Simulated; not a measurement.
```cif
data_structure
_symmetry_space_group_name_H-M 'P 1'
_symmetry_Int_Tables_number 1
_cell_length_a 3.2561
_cell_length_b 6.5534
_cell_length_c 4.6223
_cell_angle_alpha 90.000
_cell_angle_beta 90.000
_cell_angle_gamma 90.000
_cell_volume 98.63
loop_
_atom_site_label
_atom_site_type_symbol
_atom_site_fract_x
_atom_site_fract_y
_atom_site_fract_z
_atom_site_occupancy
Ga1 Ga 0.00000 0.75989 0.99969 1
N1 N 0.50000 0.76847 0.23561 1
Ga2 Ga 0.50000 0.00000 0.49711 1
N2 N 0.00000 0.00000 0.73966 1
Ga3 Ga 0.00000 0.24011 0.99969 1
N3 N 0.50000 0.23153 0.23561 1
In1 In 0.50000 0.50000 0.49858 1
N4 N 0.00000 0.50000 0.79403 1
```

Space group Pmm2; started from the ordered alloy on zincblende lattice prototype, which need not be the ambient phase.

Level of theory: DFT, HSE06, plane waves, PAW.

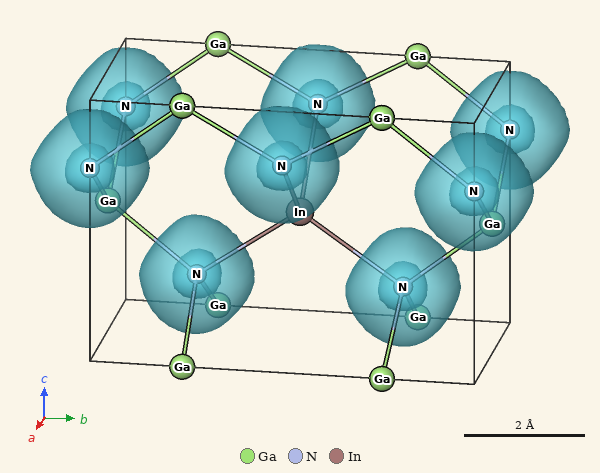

InGa3N4. Isosurface of the ELF at 0.65 (cyan), seen at an oblique angle. Only the valence region is drawn (cores and ρ < 0.01 e/Å³ removed). Sticks mark near contacts.

Core electrons are frozen (PAW), and the valence fields are smoothed inside the atomic spheres.

Describe the localisation domains.

Answer. At this value the surface marks out two regions on N in which the atom's valence shell and bonds are merged and two regions wrapped around N (the valence shell of each), counted in one cell of 8 atoms. Any copies at cell faces, edges or corners count once.

Values along the shortest contacts:
Ga–N (1.94 Å): the ELF peaks at about 0.85 in the valence shell of N, 0.7 Å from its nucleus, and is about 0.50 at the midpoint. In–N (2.12 Å): the ELF peaks at about 0.85 in the valence shell of N, 0.7 Å from its nucleus, and is about 0.25 at the midpoint; no localised pair shows between them.

Metal or insulator at this level of theory?

Answer. It is gapped, with a Kohn–Sham gap of 2.1 eV on the k-point mesh, an upper bound to the gap of this method.

Timing: the HSE06 single point behind this (8 atoms in its input) took 74 s (wall time) on one NVIDIA H100 GPU, with 2 threads of AMD EPYC 7R13 (Zen 3). The host was shared, and the program was a development build.
